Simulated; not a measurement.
# Energy of CdTe along an even scaling of the cell

System: CdTe (F-43m, 2 atoms in the cell).
Method: DFT BLYP, scalar-relativistic, plane waves, PAW, no spin polarisation.

The 8 runs differ only in the geometry, by an even scaling of the cell at fixed fractional positions.

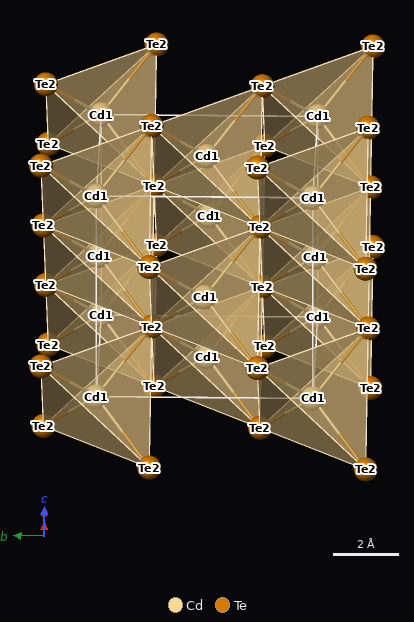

Figure 1. The structure of run 5 (polyhedral view of the cell 4 times as large as that of the calculation, set on its symmetry axes, seen at an oblique angle; polyhedra are completed across the faces of the cell; atoms are numbered from 1 in the order of the input). An atom can appear more than once, as a periodic image.

**Input of run 5**
```yaml
crystal:
  lattice:
    - [0.0, 3.3788983224, 3.3788983224]
    - [3.3788983224, 0.0, 3.3788983224]
    - [3.3788983224, 3.3788983224, 0.0]
  atoms:
    - { symbol: Cd, position: [0.0, 0.0, 0.0] }
    - { symbol: Te, position: [0.25, 0.25, 0.25] }
basis:
  ecutwfc: 420
  ecutrho_ratio: 4
kpoints:
  mp_grid: { grid: [6, 6, 6] }
hamiltonian:
  xc: blyp
scf:
  occupations: { method: gaussian, width: 0.05 }
output:
  forces: true
  stress: true
  eigenvalues: true
```

Command:
```bash
dft run input.yaml --threads 4 --pin off --max-ram 8192MiB --backend cpu --events-out ev --progress --plain --runs-dir out
```

Lattice vectors (Å) and fractional positions of run 5:
```
   0.000000    3.378898    3.378898
   3.378898    0.000000    3.378898
   3.378898    3.378898    0.000000
Cd  0.000000  0.000000  0.000000
Te  0.250000  0.250000  0.250000
```

Run 6 differs from it as follows:
```diff
-    - [0.0, 3.3788983224, 3.3788983224]
-    - [3.3788983224, 0.0, 3.3788983224]
-    - [3.3788983224, 3.3788983224, 0.0]
+    - [0.0, 3.3814732759, 3.3814732759]
+    - [3.3814732759, 0.0, 3.3814732759]
+    - [3.3814732759, 3.3814732759, 0.0]
```

**Results, with one run withheld**

| run | volume per atom (Å³) | free energy per atom, from the lowest run given (meV) | pressure (GPa) | gap on the mesh (eV) |
| --- | --- | --- | --- | --- |
| 1 | 32.922 | 106.39 | 6.93 | 0.78 |
| 2 | 34.444 | 52.68 | 4.47 | 0.63 |
| 3 | 37.118 | 6.10 | 1.32 | 0.40 |
| 4 | 37.892 | 1.44 | 0.62 | 0.34 |
| 5 | 38.577 | 0.00 | 0.07 | 0.29 |
| 6 | 38.665 | ? | ? | ? |
| 7 | 39.438 | 1.34 | −0.55 | 0.23 |
| 8 | 40.212 | 5.19 | −1.04 | 0.17 |

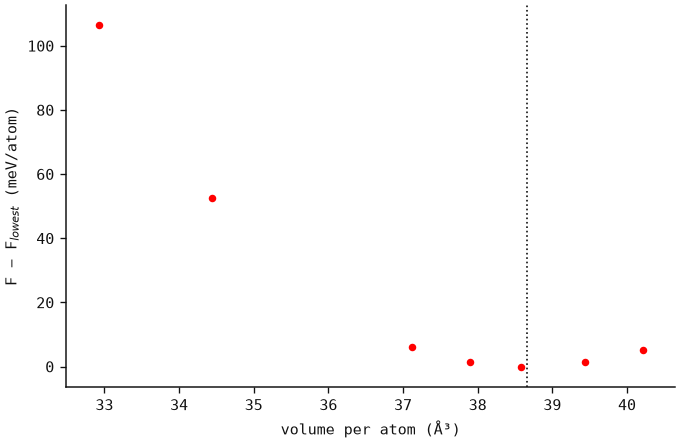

Figure 2. Free energy per atom of the runs given; the dotted line marks run 6.

Estimate the energy of run 6 from the others.

A cubic polynomial in V^(−2/3) (the Birch–Murnaghan form), fitted to the 7 runs given, misses them by at most 0.02 meV per atom. With x = V^(−2/3) − 0.08992 Å⁻², it reads F = 6.3735 + 5217.2 x + 1.0744e+06 x² + 4.6632e+06 x³ (meV per atom). At run 6 it gives −0.03 meV per atom, and the run itself gives −0.02. The slope of the fit gives a pressure −dF/dV of 0.00 GPa there, and the run prints 0.00 GPa. The fit has its minimum at 38.667 Å³ per atom, where V d²F/dV² gives 29.3 GPa: the bulk modulus at this level, since symmetry fixes the shape and the positions. The gap on the mesh goes, without turning, from 0.78 eV in run 1 to 0.17 eV in run 8; run 6 has 0.28 eV. These are gaps of this functional on this mesh, which can miss the band edges; they aren't the measured gap.

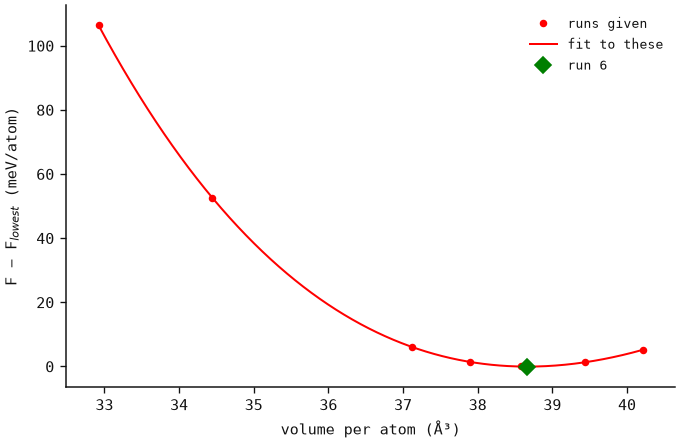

Figure 3. The fit and the withheld run.

**Output, shortened to warnings, some set-up lines, iterations and results (run 6)**
```
Basis set: ecut = 420 eV, 1459 PW (Γ), exchange–correlation on 64×64×64 points (8 copies of the dense FFT grid, shifted against one another)
Symmetry: 24 space group operations
k-points: 16 of 216 (time reversal used)
Initial density: superposition of atomic densities (neutral atoms: chi_scale 0, normalization atom), corrected by the library's trained network
[...]
SCF iter   1: F=—  HF=-15268.367642 eV  |F-HF|=—  |Δ(HF+E_count)|=         —  Δρ=3.42e-3  dr2=4.34e-3  ethr=1.77e-3  ⟨swp⟩=6.2  Hψ=1670  notcnv=0
SCF iter   2: F=—  HF=-15268.367116 eV  |F-HF|=—  |Δ(HF+E_count)|=   5.26e-4  Δρ=1.43e-3  dr2=7.86e-4  ethr=1.21e-5  ⟨swp⟩=2.8  Hψ=813  notcnv=0
SCF iter   3: F=—  HF=-15268.367181 eV  |F-HF|=—  |Δ(HF+E_count)|=   6.50e-5  Δρ=4.60e-4  dr2=1.27e-4  ethr=2.18e-6  ⟨swp⟩=2.0  Hψ=458  notcnv=0
SCF iter   4: F=—  HF=-15268.367155 eV  |F-HF|=—  |Δ(HF+E_count)|=   2.66e-5  Δρ=1.06e-4  dr2=5.83e-6  ethr=3.53e-7  ⟨swp⟩=2.0  Hψ=621  notcnv=0
SCF iter   5: F=—  HF=-15268.367145 eV  |F-HF|=—  |Δ(HF+E_count)|=   9.34e-6  Δρ=2.63e-5  dr2=4.65e-7  ethr=1.62e-8  ⟨swp⟩=2.0  Hψ=480  notcnv=0
SCF iter   6: F=-15268.367145 eV  HF=-15268.367145 eV  |F-HF|=3.65e-9  |Δ(HF+E_count)|=   1.53e-7  Δρ=3.58e-6  dr2=4.27e-9  ethr=2.78e-10  ⟨swp⟩=6.2  Hψ=1515  notcnv=0
SCF 1 converged in 6 iterations: F = -15268.367145 eV  dr2 = 4.27e-9
SCF converged after 6 iterations
Free energy (F): -15268.367145 eV
Harris-Foulkes:  -15268.367145 eV  (|F-HF|=3.65e-9)
Internal energy: -15268.367145 eV  (E = F + TS)
E sigma→0 (E₀):  -15268.367145 eV
Entropy (-TS):   -0.000000 eV (-0.000 meV/atom)
Fermi energy:    6.296265 eV
--- Per-component energies (eV) ---
  E_band       = -826.965231
  E_kinetic    = 685.286128
  E_local      = -5692.236853  (includes V_loc(G=0)·N_el)
  E_nonlocal   = -281.718448
  E_hartree    = 2847.762097
  E_xc         = -296.680030
  E_vxc        = -319.057797  (∫ρ·V_xc dr)
  E_paw        = -8782.478807  (= ΣΔE_a)
  E_vpaw       = -914.765535  (= ΣTr[D̂ρ^β])
  E_aug_tail   = -0.000192  (compensation charges beyond the density's cutoff)
  E_ewald      = -3748.353944
  E_core_change = 0.052902  (= ΣΔE_core)
  E_smearing   = -0.000000  (= −TS)
  E_closure    = -0.000000  (closes the sum)
  Σ components = -15268.367145   (vs F -15268.367145, Δ=0.00e0)
--- Forces (eV/Å), atoms counted from 1 ---
  atom   1  Cd     0.00000000    -0.00000000    -0.00000000
  atom   2  Te    -0.00000000     0.00000000     0.00000000
  max |Σ_I F_I| component: 1.32e-16 eV/Å
--- Stress (GPa, compression-positive) ---
        0.000536      -0.000000       0.000000
        0.000000       0.000536       0.000000
       -0.000000       0.000000       0.000536
  P = ⅓ Tr σ = 0.0005 GPa (0.005 kbar)
```

Run times: 8 timed runs behind this (BLYP single point; inputs of 2 atoms) took 0.91 to 1.6 s of wall time each (median 0.97 s), on 4 threads of Arm Neoverse V1. The hosts were shared, and the program was a development build.
